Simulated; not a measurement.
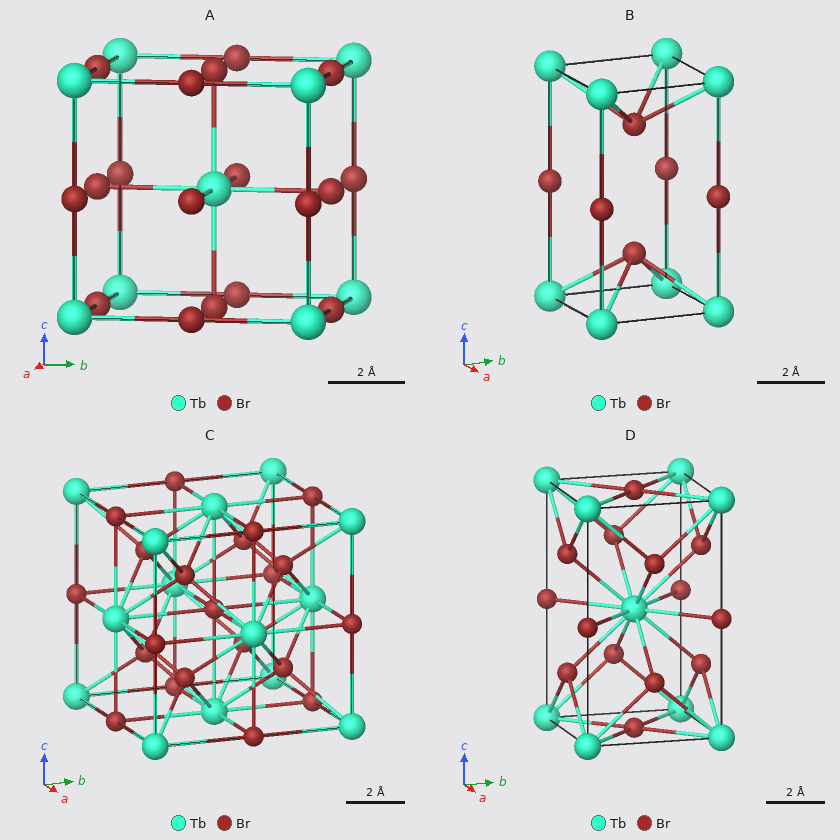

Four structures of TbBr3, each relaxed to rest (conventional cells in solid outline, small ones repeated, each panel with its own scale). Method: DFT PBE, scalar-relativistic, plane waves, PAW; 4f electrons in the core of a trivalent norm-conserving potential, without spin polarisation (spin-restricted runs, not always the ground states).

What are the structures shown?

A: 8 atoms a cell on a body-centred cubic lattice, Im-3m; B: 4 atoms a cell on a primitive tetragonal lattice, P4/mmm; C: D0₃ (BiF₃ or Fe₃Al type), Fm-3m; D: 8 atoms a cell on a body-centred tetragonal lattice, I4/mmm.

Which of these is lowest in energy, and how far above it do the others lie?

D, then C (+11 meV/atom), B (+67 meV/atom) and A (+411 meV/atom), energies at zero smearing.

Collect the results in a table.

| panel | structure | E − E(lowest) (meV/atom) | volume (Å³/atom) | gap (eV) |
| --- | --- | --- | --- | --- |
| D | I4/mmm | 0 | 25.3 | 1.36 |
| C | Fm-3m | 11 | 25.3 | 1.64 |
| B | P4/mmm | 67 | 25.7 | metal |
| A | Im-3m | 411 | 31.3 | 0.26 |

Some of these may be structure types tried for this composition rather than known phases, and the most stable form need not be among them. Gaps are taken on the k-mesh or band path of each run.

Timing: 4 timed runs behind this (PBE cell relaxation; inputs of 4 atoms) needed 31 s to 2.8 min of wall time each, on one thread of Arm Neoverse N1. Launch command: `dft run input.yaml --threads 1 --pin off --max-ram 2560MiB --backend cpu --events-out ev --progress --plain --runs-dir out`. The hosts were shared with other jobs. The program was a development build.
